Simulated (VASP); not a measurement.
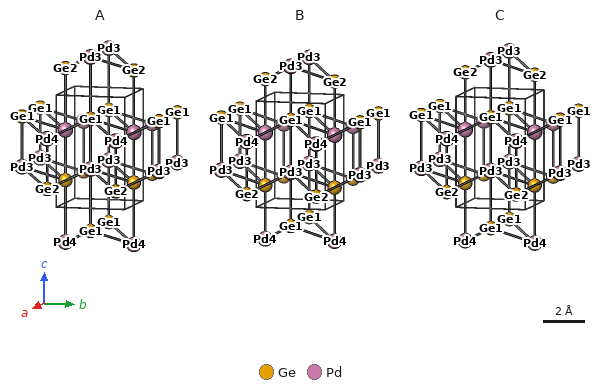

3 geometries from one relaxation of solid GePd (a generated structure, set up in P4/nmm), in shuffled order. The picture is a ball-and-stick view of the cell of the calculation, seen slightly off an axis.

The run lets cell and atoms move.

Level of theory: VASP, Kohn-Sham DFT of a periodic cell, PBE, VASP PAW PBE potentials, recommended. Settings: plane-wave cutoff 520 eV; k-point mesh 10 × 10 × 6; occupations gaussian; smearing width 0.1 eV; no spin polarisation.

Order the frames from highest to lowest energy.

Answer. A, C, B. They are steps 0, 3, 16, at +91.1 meV per atom, +24.2 meV per atom relative to the last. Over 16 geometry steps the energy falls by 91.1 meV per atom. The largest force component goes from 1.4 to 0.004 eV/Å. Pressure: 2.10 GPa at the start and 0.02 GPa at the end. The largest moves relative to the cell, 0.19 Å, are those of Ge1 and Ge2. Ge1 goes along +c. By element the largest moves are Ge 0.19 Å, Pd 0.06 Å. The drawn cell changes as follows: a = b 3.470 → 3.510 Å (+1.2 %), c 5.535 → 5.238 Å (−5.4 %); the volume changes by −3.2 %. Among the contacts that change: Ge1–Pd3 3.053 → 2.645 Å, Ge1–Pd3 (another image) 2.482 → 2.593 Å, Ge1–Pd4 2.589 → 2.644 Å. Among the angles between lasting bonds that change: Ge2–Pd3–Ge2 142.8° → 139.7°, Pd4–Ge1–Pd4 142.8° → 139.7°. The space group stays P4/nmm (No. 129).

Run time: the PBE cell relaxation behind this (4 atoms in its input) needed 3.4 min on 4 MPI ranks of AMD EPYC 9R45 (Zen 5). Command: `mpirun -np 4 vasp_std > vasp.out`. The host was shared with other jobs, which can slow a run.
